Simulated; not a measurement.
# Run report: KGdSe2, single-point calculation (part 2 of 2)

KGdSe2 (8 atoms in the cell); DFT PBE+U, scalar-relativistic, plane waves, PAW, Ueff = 6 eV on Gd f, spin-polarised; cutoff 420 eV, 4×4×4 k-mesh, Gaussian smearing of 0.05 eV, collinear spins. The structure was built on a prototype by a generator; it need not be a known phase. It belongs to a series of runs on one base structure; here: coarse mesh, to find the state of the open shells.

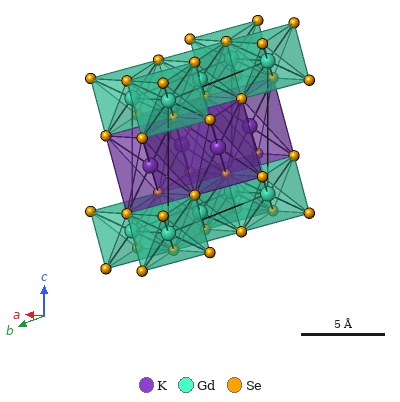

The structure (polyhedral view of the reduced cell, seen at an oblique angle; polyhedra are completed across the faces of the cell).

Output, continued
```
  k-point 1 ↑: bands = ["-39.0297", "-39.0295", "-39.0294", "-39.0287", "-39.0286", "-39.0285", "-39.0262", "-39.0257", "-39.0251", "-39.0251", "-39.0246", "-39.0245", "-39.0240", "-39.0240", "-39.0234", "-39.0234", "-39.0221", "-39.0221", "-39.0209", "-39.0208", "-37.9130", "-34.8145", "-22.5027", "-22.4950", "-15.2718", "-15.2505", "-15.2474", "-13.0377", "-13.0138", "-13.0119", "-6.1431", "-6.0831", "-6.0678", "-6.0648", "-5.9944", "-5.9772", "-4.5587", "-4.2496", "-4.1468", "-4.1325", "-0.6083", "-0.6069", "-0.6065", "-0.5947", "-0.5933", "-0.5899", "-0.5839", "4.2345", "4.3313", "4.8306", "4.9330", "4.9783", "5.2611", "5.4790", "5.5344", "5.5992", "5.8301", "6.2762", "6.5241", "9.7154", "9.8592", "9.9116", "10.4823", "10.6080", "10.6340", "10.6403", "10.6621", "10.6687", "10.7560", "10.8212", "11.0357", "11.0622", "11.3843", "11.6140", "12.0209", "12.3810", "12.6622", "12.9436", "12.9728", "13.3302"]
  k-point 2 ↑: bands = ["-39.0298", "-39.0295", "-39.0293", "-39.0287", "-39.0286", "-39.0285", "-39.0266", "-39.0257", "-39.0251", "-39.0251", "-39.0246", "-39.0245", "-39.0240", "-39.0240", "-39.0234", "-39.0234", "-39.0221", "-39.0221", "-39.0208", "-39.0207", "-37.9115", "-34.8128", "-22.4968", "-22.4955", "-15.2945", "-15.2634", "-15.2424", "-13.0837", "-13.0250", "-13.0012", "-6.1454", "-6.1449", "-6.0614", "-6.0603", "-5.9897", "-5.9882", "-4.2552", "-4.2218", "-4.2195", "-4.1776", "-0.6132", "-0.6088", "-0.6059", "-0.6023", "-0.5912", "-0.5816", "-0.5763", "4.2155", "4.3302", "4.8571", "4.8667", "5.0910", "5.2068", "5.3600", "5.3612", "5.4841", "5.5694", "5.9709", "5.9755", "9.7495", "10.0344", "10.4851", "10.5556", "10.5968", "10.6349", "10.6688", "10.7053", "10.7944", "10.8179", "10.8853", "10.8993", "11.5094", "11.5117", "12.1964", "12.3222", "12.4104", "12.7058", "12.7302", "12.7706", "13.2438"]
  k-point 29 ↓: bands = ["-39.0295", "-39.0295", "-39.0294", "-39.0289", "-39.0286", "-39.0286", "-39.0257", "-39.0257", "-39.0251", "-39.0251", "-39.0246", "-39.0246", "-39.0240", "-39.0240", "-39.0234", "-39.0234", "-39.0221", "-39.0221", "-39.0209", "-39.0208", "-37.9145", "-34.8163", "-22.5022", "-22.5008", "-15.2814", "-15.2551", "-15.1994", "-13.0550", "-13.0228", "-12.9422", "-6.0911", "-6.0905", "-6.0595", "-6.0587", "-5.9959", "-5.9949", "-4.4792", "-4.4560", "-4.1957", "-4.1547", "-0.6110", "-0.6090", "-0.6070", "-0.6004", "-0.5983", "-0.5853", "-0.5792", "4.2855", "4.4070", "4.6907", "4.7520", "5.3314", "5.4051", "5.4679", "5.4901", "6.2976", "6.3921", "6.4016", "6.4658", "9.0063", "9.5251", "10.2294", "10.3080", "10.4575", "10.6572", "10.6700", "10.6980", "10.7460", "10.8054", "10.8710", "10.9223", "11.0225", "11.1601", "11.2947", "11.8349", "12.3938", "12.5294", "12.6744", "12.8285", "12.8986"]
Occupation matrices written to [file]
--- Löwdin populations: 8 sites ---
  site symbol       q [e]    m [muB]
     0      K      8.2659    -0.0017
     1     Gd     17.3191     7.1086
     2     Se     16.6525     0.0171
     3     Se     16.6525     0.0171
     4      K      8.2659     0.0017
     5     Gd     17.3191    -7.1086
     6     Se     16.6525    -0.0171
     7     Se     16.6525    -0.0171
  spilling = 0.001863 (of n_electrons = 118.000000)
--- Occupation matrices: 2 shells (run DFT+U table (all-electron-ortho-atomic); ε = 3.24e-4) ---
  Gd1 f_4F: site group D3d (-3m); on the run's cell C2h (2/m)
  Gd1 f_4F up     Tr n = 6.9979  λ = 1.000 1.000 1.000 1.000 1.000 1.000 1.000  [7× z3 0.14 (T1u 0.43) Eu(0.57)/Bu(0.57)]
  Gd1 f_4F dn     Tr n = 0.0326  λ = 0.000 0.002 0.002 0.003 0.007 0.008 0.010  [z3 0.58 (A2u 1.00) A2u(1.00)/Bu(1.00) | 2× xz2 0.43 (T2u 1.00) Eu(1.00)/Au(0.50) | x(x2-3y2) 1.00 (T2u 1.00) A1u(1.00)/Au(1.00) | 2× xyz 0.43 (T1u 1.00) Eu(1.00)/Au(0.50) | y(3x2-y2) 0.58 (T1u 1.00) A2u(1.00)/Bu(1.00)]
  Gd5 f_4F: site group D3d (-3m); on the run's cell C2h (2/m)
  Gd5 f_4F up     Tr n = 0.0326  λ = 0.000 0.002 0.002 0.003 0.007 0.008 0.010  [z3 0.58 (A2u 1.00) A2u(1.00)/Bu(1.00) | 2× xz2 0.43 (T2u 1.00) Eu(1.00)/Au(0.50) | x(x2-3y2) 1.00 (T2u 1.00) A1u(1.00)/Au(1.00) | 2× xyz 0.43 (T1u 1.00) Eu(1.00)/Au(0.50) | y(3x2-y2) 0.58 (T1u 1.00) A2u(1.00)/Bu(1.00)]
  Gd5 f_4F dn     Tr n = 6.9979  λ = 1.000 1.000 1.000 1.000 1.000 1.000 1.000  [7× z3 0.14 (T1u 0.43) Eu(0.57)/Bu(0.57)]
  Tr n, λ and their labels are of the run-group-symmetrised matrices; stabiliser: 8 of 16 elements of G0×{1,Θ} (closed), max defect 3.6e-15 at τ = 6.9e-5
```

File populations.tsv
```
# site	symbol	l	j	q_up	q_dn
# orbitals = lowdin
# n_electrons = 118.000000
# spilling = 0.001863
# projection_atom_K: [Ne] 3s2 3p6 4s1
# projection_atom_Gd: [Kr 4d10] 4f7 5s2 5p6 5d1 6s2
# projection_atom_Se: [Ar] 3d10 4s2 4p4
0	K	0_3S	-	0.995257	0.995288
0	K	0_4S	-	0.141784	0.143243
0	K	1_3P	-	2.995047	2.995278
1	Gd	0_5S	-	0.990219	0.992336
1	Gd	0_6S	-	0.243777	0.225861
1	Gd	1_5P	-	2.996609	2.995015
1	Gd	2_5D	-	0.984957	0.853161
1	Gd	3_4F	-	6.998291	0.038878
2	Se	0_4S	-	0.883090	0.882970
2	Se	1_4P	-	2.451782	2.434797
2	Se	2_3D	-	4.999943	4.999945
3	Se	0_4S	-	0.883090	0.882970
3	Se	1_4P	-	2.451782	2.434797
3	Se	2_3D	-	4.999943	4.999945
4	K	0_3S	-	0.995288	0.995257
4	K	0_4S	-	0.143243	0.141784
4	K	1_3P	-	2.995278	2.995047
5	Gd	0_5S	-	0.992336	0.990219
5	Gd	0_6S	-	0.225861	0.243777
5	Gd	1_5P	-	2.995015	2.996609
5	Gd	2_5D	-	0.853161	0.984957
5	Gd	3_4F	-	0.038878	6.998291
6	Se	0_4S	-	0.882970	0.883090
6	Se	1_4P	-	2.434797	2.451782
6	Se	2_3D	-	4.999945	4.999943
7	Se	0_4S	-	0.882970	0.883090
7	Se	1_4P	-	2.434797	2.451782
7	Se	2_3D	-	4.999945	4.999943
```

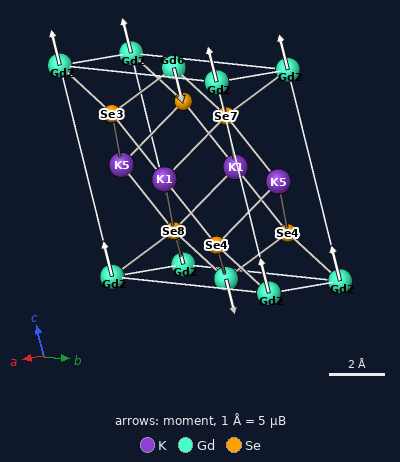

Magnetic moments of the sites as white arrows (ball-and-stick view of the reduced cell, seen at an oblique angle; atoms are numbered from 1 in the order of the input); small moments hardly show. The run is collinear, so the axis drawn is arbitrary. Site moments: Gd6 (−7.01 μB); Gd2 (7.01 μB). They are counted near the atoms and needn't add up to the moment of the cell.

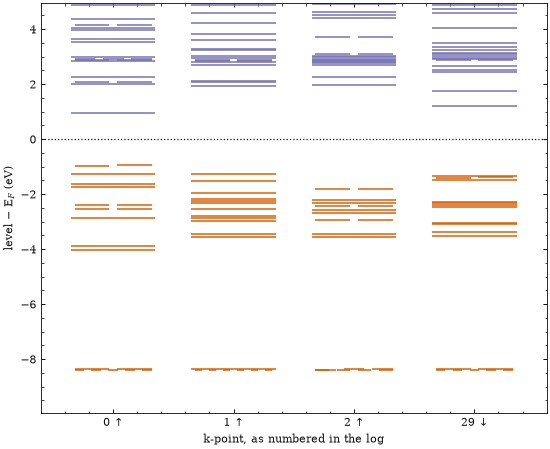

Kohn–Sham levels near the Fermi level (dotted) at the few k-points that the log prints; levels within 0.02 eV of each other stand side by side. Among these points the highest filled and lowest empty levels are 1.91 eV apart, which is the gap on the mesh.

This output came from the following input.

Input
```yaml
crystal:
  lattice:
    - [2.1313745258, 1.2305496562, 7.6848328922]
    - [-2.1313745258, -1.2305496562, 15.3696657844]
    - [0.0, -4.9221986248, 15.3696657844]
  atoms:
    - { symbol: K, position: [0.5, 0.5, 0.0] }
    - { symbol: Gd, position: [0.0, 0.0, 0.0], spin: 7.0 }
    - { symbol: Se, position: [0.2643038871, 0.2643038871, 0.0] }
    - { symbol: Se, position: [0.7356961129, 0.7356961129, 0.0] }
    - { symbol: K, position: [0.5, 0.5, 0.5] }
    - { symbol: Gd, position: [0.0, 0.0, 0.5], spin: -7.0 }
    - { symbol: Se, position: [0.2643038871, 0.2643038871, 0.5] }
    - { symbol: Se, position: [0.7356961129, 0.7356961129, 0.5] }
basis:
  ecutwfc: 420
  ecutrho_ratio: 4
kpoints:
  mp_grid: { grid: [4, 4, 4] }
hamiltonian:
  xc: pbe
  hubbard: { sites: [{ species: Gd, l: f, u_eff: 6.0 }] }
scf:
  occupations: { method: gaussian, width: 0.05 }
output:
  forces: true
  stress: true
  eigenvalues: true
  populations: true
  hubbard: { sites: [{ species: Gd, l: f }] }
magnetization:
  spin_polarized: true
```

Launch command:
```bash
dft run input.yaml --threads 2 --pin off --max-ram 2662MiB --backend cpu --events-out ev --progress --plain --runs-dir out
```

Key numbers

| quantity | value |
| --- | --- |
| outcome | converged |
| space group (tolerance 0.01 Å) | R-3m (166) |
| electrons treated | 118 |
| free energy | −43630.0883 eV |
| Fermi energy | 7.791 eV |
| gap on the k-point mesh | 1.91 eV |
| net moment of the cell | 0.00 μB |
| integrated absolute moment | 14.36 μB |
| pressure | 0.03 GPa |
| largest force (length of the vector) | 0.005 eV/Å |
| hardware | 2 threads of Arm Neoverse V2, 24 GiB of memory available, shared host |
| wall time | 47 s (CPU time 90 s) |
| peak memory | 1.4 GiB |

DFT+U on an f shell has many self-consistent states, and spin–orbit coupling is left out here.
